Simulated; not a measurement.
# Single-point calculation of B$_{3}$N$_{2}$

B$_{3}$N$_{2}$ (5 atoms in the cell), computed with DFT PBE, scalar-relativistic, plane waves, PAW, spin-polarised.

The structure was made by a generator, so it may or may not be a known phase. Figures and captions count atoms from 1; the log counts them from 0 in places.

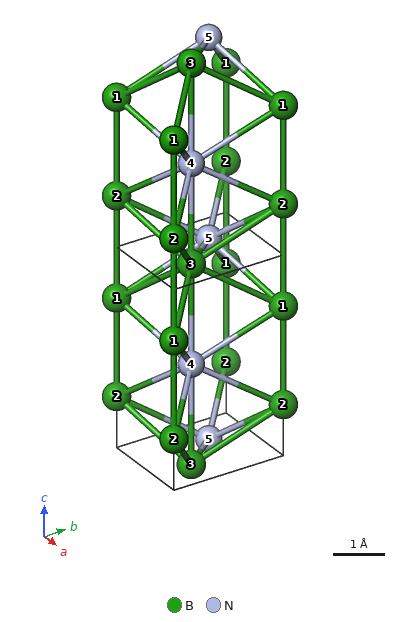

Fig. 1: The input geometry (ball-and-stick view of the cell of the calculation, repeated 1 × 1 × 2, seen slightly off an axis; atoms are numbered from 1 in the order of the input). An atom can appear more than once, as a periodic image. Near neighbours in the periodic cell (some may lie outside the picture): B has 5 B at 2.04 to 2.22 Å and 6 N at 2.20 to 2.22 Å; B has 6 B at 2.22 Å and 5 N at 1.95 to 2.08 Å; N has 8 B at 2.08 to 2.20 Å; N has 9 B at 1.95 to 2.22 Å.

Input file
```yaml
crystal:
  lattice:
    - [3.38306908, 0.0, 0.0]
    - [-1.69153454, 2.92982377, 0.0]
    - [0.0, 0.0, 4.15428624]
  atoms:
    - { symbol: B, position: [0.0, 0.0, 0.74540001] }
    - { symbol: B, position: [0.0, 0.0, 0.25459999] }
    - { symbol: B, position: [0.66666667, 0.33333333, 0.0] }
    - { symbol: "N", position: [0.66666667, 0.33333333, 0.5], spin: 1.0 }
    - { symbol: "N", position: [0.33333333, 0.66666667, 0.0], spin: 1.0 }
basis:
  ecutwfc: 420
kpoints:
  mp_grid: { grid: [6, 6, 4] }
hamiltonian:
  xc: pbe
scf:
  occupations: { method: gaussian, width: 0.1 }
  lower_state_search: "off"
output:
  forces: true
  stress: true
  eigenvalues: true
  populations: true
magnetization:
  spin_polarized: true
```

Run on 1 thread of Intel Xeon @ 2.50GHz (Skylake/Cascade Lake), 189 GiB of memory available, shared host.

Run as:
```bash
dft run input.yaml --threads 1 --pin off --max-ram 2560MiB --backend cpu --events-out ev --progress --plain --runs-dir out
```

What the program printed
```
Engine: dft, x86_64-unknown-linux-gnu
Pseudopotentials: kind: paw
Pseudopotential: B, paw, valence charge 3, recommended cutoff 420 eV (normal), B.paw
Pseudopotential: N, paw, valence charge 5, recommended cutoff 420 eV (normal), N.paw
Functional definition: PBE
  parameter kappa = 0.804
  parameter beta = 0.06672455060314922
  exchange = pbe_x(kappa = kappa, mu = beta*pi^2/3)
  correlation = pbe_c(beta = beta)
Crystal: 5 atoms, lattice volume = 41.176 Å³
Basis set: ecut = 420 eV, 805 PW (Γ), exchange–correlation on 48×48×60 points (8 copies of the dense FFT grid, shifted against one another)
Bands: 16, of which v1, the nominal top of the filled ones, is band 10 counted from 1 (9 counted from 0)
Symmetry: 12 space group operations
Space group: P-6m2 (ITA 187), of the structure as read, at distance tolerance 3.5e-5 Å
Magnetic group: BNS 187.209 (UNI 1439), of the structure as read, at distance tolerance 3.5e-5 Å
k-points: 21 of 144 (time reversal used)
Non-local potential: B, projectors of the file, l = 0: 2, l = 1: 2, l = 2: 1
Non-local potential: N, projectors of the file, l = 0: 2, l = 1: 2, l = 2: 1
PAW form: soft (Blöchl's): semilocal exchange-correlation on the pseudo side does not see the compensation charge
PAW one-centre angular grid: B, 110 points (default); XC on 64 Gauss nodes
PAW one-centre angular grid: N, 110 points (default); XC on 64 Gauss nodes
Initial density: superposition of atomic densities (chi_scale 0.1, normalization cell, long waves kept (reshape's long-wave potential 0.04 eV rms))
Starting moments: Σ|m| = 2 μB on 2 of 5 sites
Initial wavefunctions: pseudopotential atomic-orbital guess
Functional: x = pbe(κ = 0.804, μ = 0.2195149727645171), c = pbe(β = 0.06672455060314922)
SCF iter   1: F=—  HF=-1224.144594 eV  |F-HF|=—  |Δ(HF+E_count)|=         —  Δρ=4.46e-2 (↑4.09e-2 ↓4.46e-2)  dr2=8.28e-1  dr2_m=4.98e-1  M=0.489 μB ∫|m|=0.636 μB  β_m=0.30  ethr=3.10e-3  ⟨swp⟩=5.1  Hψ=3184  notcnv=0
preconditioner: auto → none  [metal: Δε(μ)=0.031 eV  Ē_g=10.693 eV  σ=0.100 eV  W_gap=0.17  n_scr=8 (ndim 8)  ℏωp=25.2 eV  f_vac=0.000  D(μ)=1.74/eV (n_scr^D=20)  sad-step TF]
SCF iter   2: F=—  HF=-1224.234669 eV  |F-HF|=—  |Δ(HF+E_count)|=   9.01e-2  Δρ=3.29e-2 (↑3.09e-2 ↓3.29e-2)  dr2=2.77e-1  dr2_m=2.98e-1  M=0.446 μB ∫|m|=0.536 μB  β_m=0.30  ethr=3.10e-3  ⟨swp⟩=1.4  Hψ=1030  notcnv=0  defer=2
SCF iter   3: F=—  HF=-1224.303376 eV  |F-HF|=—  |Δ(HF+E_count)|=   6.87e-2  Δρ=2.43e-2 (↑2.43e-2 ↓2.35e-2)  dr2=1.68e-1  dr2_m=1.84e-1  M=0.409 μB ∫|m|=0.447 μB  β_m=0.30  ethr=1.46e-3  ⟨swp⟩=1.9  Hψ=725  notcnv=0  defer=50
SCF iter   4: F=—  HF=-1224.336499 eV  |F-HF|=—  |Δ(HF+E_count)|=   3.31e-2  Δρ=1.71e-2 (↑1.61e-2 ↓1.71e-2)  dr2=5.76e-3  dr2_m=1.03e-1  M=0.426 μB ∫|m|=0.439 μB  β_m=0.30  ethr=8.83e-4  ⟨swp⟩=2.5  Hψ=995  notcnv=0  defer=56
SCF iter   5: F=—  HF=-1224.367860 eV  |F-HF|=—  |Δ(HF+E_count)|=   3.14e-2  Δρ=1.35e-2 (↑1.35e-2 ↓1.31e-2)  dr2=1.47e-3  dr2_m=6.65e-2  M=0.391 μB ∫|m|=0.397 μB  β_m=0.30  ethr=3.03e-5  ⟨swp⟩=2.1  Hψ=1162  notcnv=0  defer=53
SCF iter   6: F=—  HF=-1224.388055 eV  |F-HF|=—  |Δ(HF+E_count)|=   2.02e-2  Δρ=1.06e-2 (↑1.06e-2 ↓1.05e-2)  dr2=4.86e-4  dr2_m=4.22e-2  M=0.369 μB ∫|m|=0.373 μB  β_m=0.30  ethr=7.74e-6  ⟨swp⟩=2.0  Hψ=1009  notcnv=0  defer=53
SCF iter   7: F=—  HF=-1224.400443 eV  |F-HF|=—  |Δ(HF+E_count)|=   1.24e-2  Δρ=8.75e-3 (↑8.75e-3 ↓8.63e-3)  dr2=1.89e-4  dr2_m=2.85e-2  M=0.337 μB ∫|m|=0.339 μB  β_m=0.30  ethr=2.56e-6  ⟨swp⟩=2.0  Hψ=1028  notcnv=0  defer=53
SCF iter   8: F=—  HF=-1224.408612 eV  |F-HF|=—  |Δ(HF+E_count)|=   8.17e-3  Δρ=7.18e-3 (↑7.18e-3 ↓7.07e-3)  dr2=2.11e-4  dr2_m=1.91e-2  M=0.313 μB ∫|m|=0.314 μB  β_m=0.30  ethr=9.96e-7  ⟨swp⟩=2.0  Hψ=1054  notcnv=0  defer=53
SCF iter   9: F=—  HF=-1224.414016 eV  |F-HF|=—  |Δ(HF+E_count)|=   5.40e-3  Δρ=5.86e-3 (↑5.72e-3 ↓5.86e-3)  dr2=1.75e-4  dr2_m=1.26e-2  M=0.296 μB ∫|m|=0.297 μB  β_m=0.30  ethr=9.96e-7  ⟨swp⟩=2.0  Hψ=1036  notcnv=0  defer=53
Mixer restart at iter 9: flushing history
spin-set hold released at iteration 9 (site moments contracting): the magnetisation degrees of freedom join the quasi-Newton model from the next iteration; the mixer history was flushed
SCF iter  10: F=—  HF=-1224.417659 eV  |F-HF|=—  |Δ(HF+E_count)|=   3.64e-3  Δρ=5.06e-3 (↑5.06e-3 ↓4.81e-3)  dr2=5.96e-4  dr2_m=9.12e-3  M=0.271 μB ∫|m|=0.272 μB  β_m=0.65  ethr=9.20e-7  ⟨swp⟩=2.0  Hψ=1014  notcnv=0  defer=53
SCF iter  11: F=—  HF=-1224.430414 eV  |F-HF|=—  |Δ(HF+E_count)|=   1.28e-2  Δρ=5.38e-3 (↑4.62e-3 ↓5.38e-3)  dr2=6.03e-2  dr2_m=1.66e-3  M=0.244 μB ∫|m|=0.244 μB  β_m=0.15  ethr=9.20e-7  ⟨swp⟩=3.3  Hψ=1372  notcnv=0  defer=53  recentre
SCF iter  12: F=—  HF=-1224.421863 eV  |F-HF|=—  |Δ(HF+E_count)|=   8.55e-3  Δρ=3.44e-3 (↑3.41e-3 ↓3.44e-3)  dr2=7.51e-6  dr2_m=4.42e-3  M=0.240 μB ∫|m|=0.240 μB  β_m=0.41  ethr=9.20e-7  ⟨swp⟩=2.9  Hψ=1385  notcnv=0  defer=56
SCF iter  13: F=—  HF=-1224.426467 eV  |F-HF|=—  |Δ(HF+E_count)|=   4.60e-3  Δρ=1.03e-3 (↑7.87e-4 ↓1.03e-3)  dr2=9.45e-5  dr2_m=3.06e-4  M=0.141 μB ∫|m|=0.141 μB  β_m=0.68  ethr=3.95e-8  ⟨swp⟩=3.1  Hψ=1574  notcnv=0  defer=55
SCF iter  14: F=—  HF=-1224.427060 eV  |F-HF|=—  |Δ(HF+E_count)|=   5.93e-4  Δρ=7.27e-4 (↑7.27e-4 ↓5.72e-4)  dr2=2.03e-4  dr2_m=1.31e-4  M=0.099 μB ∫|m|=0.099 μB  β_m=0.78  ethr=3.95e-8  ⟨swp⟩=3.2  Hψ=1381  notcnv=0  defer=55
SCF iter  15: F=—  HF=-1224.427477 eV  |F-HF|=—  |Δ(HF+E_count)|=   4.17e-4  Δρ=6.53e-4 (↑4.86e-4 ↓6.53e-4)  dr2=4.83e-4  dr2_m=3.19e-5  M=0.046 μB ∫|m|=0.046 μB  β_m=0.64  ethr=3.95e-8  ⟨swp⟩=3.1  Hψ=1381  notcnv=0  defer=55
SCF iter  16: F=—  HF=-1224.427432 eV  |F-HF|=—  |Δ(HF+E_count)|=   4.55e-5  Δρ=2.17e-4 (↑2.17e-4 ↓1.73e-4)  dr2=8.03e-6  dr2_m=1.31e-5  M=0.035 μB ∫|m|=0.035 μB  β_m=0.82  ethr=3.95e-8  ⟨swp⟩=2.8  Hψ=1165  notcnv=0  defer=55
SCF iter  17: F=—  HF=-1224.427486 eV  |F-HF|=—  |Δ(HF+E_count)|=   5.41e-5  Δρ=1.55e-4 (↑1.05e-4 ↓1.55e-4)  dr2=2.03e-5  dr2_m=3.34e-6  M=0.018 μB ∫|m|=0.018 μB  β_m=0.82  ethr=3.95e-8  ⟨swp⟩=2.0  Hψ=1038  notcnv=0  defer=55
SCF iter  18: F=—  HF=-1224.427494 eV  |F-HF|=—  |Δ(HF+E_count)|=   8.36e-6  Δρ=5.89e-5 (↑5.89e-5 ↓4.03e-5)  dr2=1.06e-6  dr2_m=7.78e-7  M=0.006 μB ∫|m|=0.006 μB  β_m=0.88  ethr=3.95e-8  ⟨swp⟩=2.0  Hψ=1032  notcnv=0  defer=55
SCF iter  19: F=—  HF=-1224.427496 eV  |F-HF|=—  |Δ(HF+E_count)|=   2.34e-6  Δρ=3.57e-5 (↑1.95e-5 ↓3.57e-5)  dr2=8.17e-7  dr2_m=1.53e-7  M=0.002 μB ∫|m|=0.002 μB  β_m=0.79  ethr=5.60e-9  ⟨swp⟩=2.0  Hψ=1041  notcnv=0  defer=55
SCF iter  20: F=—  HF=-1224.427497 eV  |F-HF|=—  |Δ(HF+E_count)|=   1.81e-7  Δρ=1.59e-5 (↑1.59e-5 ↓8.87e-6)  dr2=1.72e-7  dr2_m=3.90e-8  M=0.001 μB ∫|m|=0.001 μB  β_m=0.86  ethr=4.30e-9  ⟨swp⟩=2.4  Hψ=975  notcnv=0  defer=55
SCF iter  21: F=—  HF=-1224.427497 eV  |F-HF|=—  |Δ(HF+E_count)|=   8.15e-8  Δρ=9.00e-6 (↑5.97e-6 ↓9.00e-6)  dr2=1.33e-7  dr2_m=6.84e-9  M=0.001 μB ∫|m|=0.001 μB  β_m=0.67  ethr=5.26e-10  ⟨swp⟩=7.6  Hψ=2477  notcnv=0
iter 22 did not close the SCF: its close was put off for a magnetic moment that had not settled (scf_convergence_deferred on its scf_iter line)
SCF iter  22: F=-1224.427497 eV  HF=-1224.427497 eV  |F-HF|=2.92e-8  |Δ(HF+E_count)|=   2.58e-9  Δρ=4.80e-6 (↑3.28e-6 ↓4.80e-6)  dr2=3.52e-8  dr2_m=2.45e-9  M=0.000 μB ∫|m|=0.000 μB  β_m=0.83  ethr=5.26e-10  ⟨swp⟩=2.0  Hψ=1862  notcnv=0
iter 23 did not close the SCF: its close was put off for a magnetic moment that had not settled (scf_convergence_deferred on its scf_iter line)
SCF iter  23: F=-1224.427497 eV  HF=-1224.427497 eV  |F-HF|=3.60e-9  |Δ(HF+E_count)|=   4.36e-9  Δρ=1.61e-6 (↑1.17e-6 ↓1.61e-6)  dr2=4.30e-9  dr2_m=2.81e-10  M=0.000 μB ∫|m|=0.000 μB  β_m=0.81  ethr=1.85e-10  ⟨swp⟩=1.9  Hψ=1900  notcnv=0
SCF iter  24: F=-1224.427497 eV  HF=-1224.427497 eV  |F-HF|=1.27e-10  |Δ(HF+E_count)|=  5.42e-10  Δρ=3.12e-7 (↑2.85e-7 ↓3.12e-7)  dr2=1.56e-10  dr2_m=8.68e-12  M=0.000 μB ∫|m|=0.000 μB  ethr=2.26e-11  ⟨swp⟩=1.1  Hψ=1867  notcnv=0
WARN: the starting moments were not kept: the SCF closed with an absolute magnetisation of 2.5e-5 μB, where they sum to 2 μB in size (2 sites). That is at most 0.1 of that sum. Measured as dr2_m measures the in/out step, that magnetisation stands 1.0e-10 eV from none, at or under the dr2_threshold of 1.0e-7 eV: it is no larger than a step whose dr2_m would equal this threshold. The system may hold no moment; this SCF shows only that its start led to no more than that. To try another start: raise the starting moments (crystal.atoms[].spin, magnetization.per_species, magnetization.initial_magnetization, or on a non-collinear deck that types none of these the spinor_matrix: blocks that start its atoms; where the total moment is fixed, keep their sum and leave initial_magnetization as it is; typed ones take the place of any that the run laid by itself, positive ones on a crystal's lanthanoids without a Hubbard term where scf.initial_density.shell_occupations: [] is typed) or, if the notice of its spin-set hold's release reads "site moments contracting" or "site moments show no strong build", lengthen the hold (scf.mixing.spin_hold: { on: { confirm: 4 } }). Each may lead to a state that holds a moment. A second SCF, from the converged charge density, with the starting moments and any scf.initial_density.shell_occupations laid on it anew, would have followed, and was not run: the deck does not ask for one (magnetization.retry_lost_moments is false, the default). To let it run, set magnetization.retry_lost_moments: true and run the deck again, where that key's refused combinations let it; where memory then withholds it, that run's warning says so.
SCF 1 converged in 24 iterations: F = -1224.427497 eV  dr2 = 1.56e-10
  greatest PAW one-centre occupation: 0.844 electrons in one spin orbital (limit 2), on the N atom at site 4 (counted from 0), in its partial waves of l = 0
```

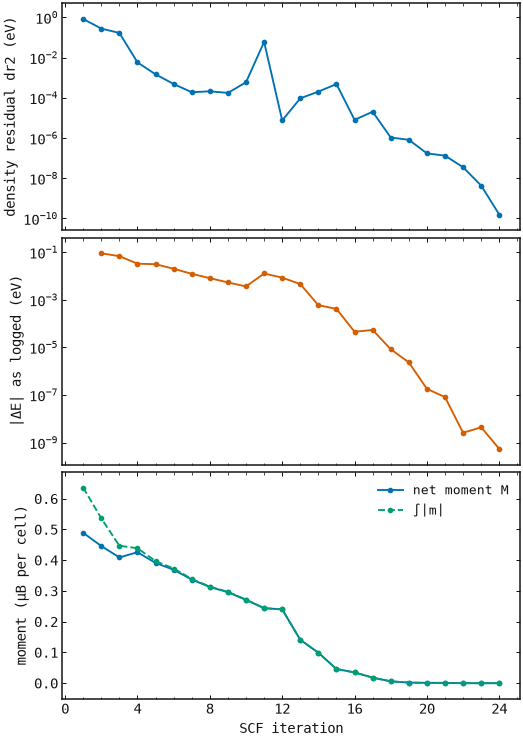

Fig. 2: Convergence of the self-consistent field: density residual dr2, size of the energy change and magnetic moment against the SCF iteration. The residual falls unevenly and jumps up by a factor of two or more 6 times on the way down. The net moment goes from 0.5 to 0.0 μB per cell, and ∫|m| falls to zero.

```
SCF converged after 24 iterations
Magnetization: 0.0000 μB (9.5000 up, 9.5000 down)
Absolute magnetization: 0.0000 μB (∫|ρ↑−ρ↓|, with the PAW one-centre terms)
Spin contamination: 0.0000 ħ² per cell (⟨S²⟩ above its minimum at these occupations)
Per-site moments (μB) at R_I (Å): [(3.0513324538626406e-6, 0.8410560549920615), (3.0513324535779155e-6, 0.8410560549920615), (3.822941782645409e-6, 0.8057015362051766), (6.550942923675643e-6, 0.8568215370000001), (1.963705041426369e-6, 0.8057015362051766)]
Free energy (F): -1224.427497 eV
Harris-Foulkes:  -1224.427497 eV  (|F-HF|=1.27e-10)
Internal energy: -1224.410121 eV  (E = F + TS)
E sigma→0 (E₀):  -1224.418809 eV
Entropy (-TS):   -0.017376 eV (-3.475 meV/atom)
Fermi energy:    8.935543 eV
--- Per-component energies (eV) ---
  E_band       = 26.791484
  E_kinetic    = 365.645483
  E_local      = -379.472140  (includes V_loc(G=0)·N_el)
  E_nonlocal   = 130.317586
  E_hartree    = 102.773822
  E_xc         = -206.291095
  E_vxc        = -253.880662  (∫ρ·V_xc dr)
  E_paw        = -485.737831  (= ΣΔE_a)
  E_vpaw       = -41.366732  (= ΣTr[D̂ρ^β])
  E_aug_tail   = 0.000155  (compensation charges beyond the density's cutoff)
  E_ewald      = -751.646101
  E_smearing   = -0.017376  (= −TS)
  E_closure    = 0.000000  (closes the sum)
  Σ components = -1224.427497   (vs F -1224.427497, Δ=0.00e0)
--- Forces (eV/Å), atoms counted from 1 ---
  atom   1  B     -0.00000000     0.00000000    -0.93830701
  atom   2  B     -0.00000000     0.00000000     0.93830701
  atom   3  B      0.00000000    -0.00000000    -0.00000000
  atom   4  N      0.00000000    -0.00000000    -0.00000000
  atom   5  N      0.00000000    -0.00000000    -0.00000000
  max |Σ_I F_I| component: 8.79e-16 eV/Å
--- Stress (GPa, compression-positive) ---
      -23.604752       0.000000      -0.000000
        0.000000     -23.604752      -0.000000
       -0.000000      -0.000000     -39.974028
  P = ⅓ Tr σ = -29.0612 GPa (-290.612 kbar)
--- Band table (eV; the first three rows and the last of 42) ---
  k-point 0 ↑: bands = ["-9.5510", "-5.3487", "0.0606", "4.1691", "4.1994", "4.1994", "4.9628", "4.9628", "5.5572", "7.8302", "9.3698", "9.3698", "11.5672", "12.6601", "12.6601", "13.2617"]
  k-point 1 ↑: bands = ["-9.2167", "-6.2873", "1.1560", "4.0175", "4.3235", "4.3235", "5.2667", "5.2667", "5.8865", "7.6071", "8.4896", "8.4896", "11.3724", "12.0703", "12.0703", "14.0250"]
  k-point 2 ↑: bands = ["-8.6211", "-7.3419", "2.3150", "3.5872", "4.4402", "4.4402", "5.8133", "5.8133", "6.8927", "6.9374", "7.4605", "7.4605", "11.6488", "11.6488", "11.9629", "12.0570"]
  k-point 20 ↓: bands = ["-6.4829", "-5.9465", "-1.8812", "-1.8143", "0.0649", "2.0931", "6.9713", "7.8575", "9.1520", "9.3829", "9.3829", "10.6534", "12.9464", "13.1441", "14.1964", "14.5526"]
--- Löwdin populations: 5 sites ---
  site symbol       q [e]    m [muB]
     0      B      2.7532     0.0000
     1      B      2.7532     0.0000
     2      B      2.7883     0.0000
     3      N      5.2631     0.0000
     4      N      5.3194     0.0000
  spilling = 0.006465 (of n_electrons = 19.000000)
```

File populations.tsv
```
# site	symbol	l	j	q_up	q_dn
# orbitals = lowdin
# n_electrons = 19.000000
# spilling = 0.006465
0	B	0_2S	-	0.477629	0.477627
0	B	1_2P	-	0.898989	0.898986
1	B	0_2S	-	0.477629	0.477627
1	B	1_2P	-	0.898989	0.898986
2	B	0_2S	-	0.418143	0.418140
2	B	1_2P	-	0.975985	0.975983
3	N	0_2S	-	0.866979	0.866978
3	N	1_2P	-	1.764571	1.764564
4	N	0_2S	-	0.863133	0.863132
4	N	1_2P	-	1.796553	1.796552
```

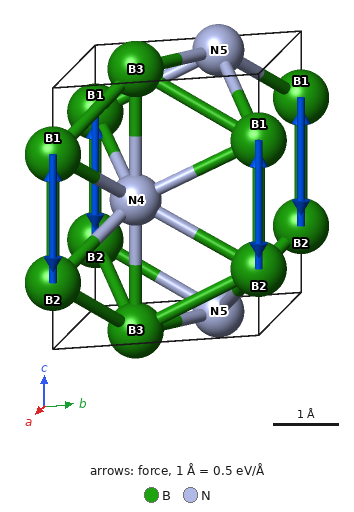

Fig. 3: Forces on the atoms as blue arrows (ball-and-stick view of the cell of the calculation, seen slightly off an axis; atoms are numbered from 1 in the order of the input). The largest act on B1, B2 (0.94 eV/Å). The geometry is not a stationary point of this energy.

Key numbers

- outcome: converged
- space group (tolerance 0.01 Å): P-6m2 (187)
- electrons treated: 19
- free energy: −1224.4275 eV
- Fermi energy: 8.936 eV
- gap on the k-point mesh: none (metallic)
- net moment of the cell: 0.00 μB
- integrated absolute moment: 0.00 μB
- pressure: −29.06 GPa
- largest force (length of the vector): 0.938 eV/Å
- wall time: 17 s
- peak memory: 0.32 GiB

Remarks

Warnings of the run: starting moments were lost or changed. The cell is under a tension of 29 GPa at this level, so it is not at its volume of zero pressure.
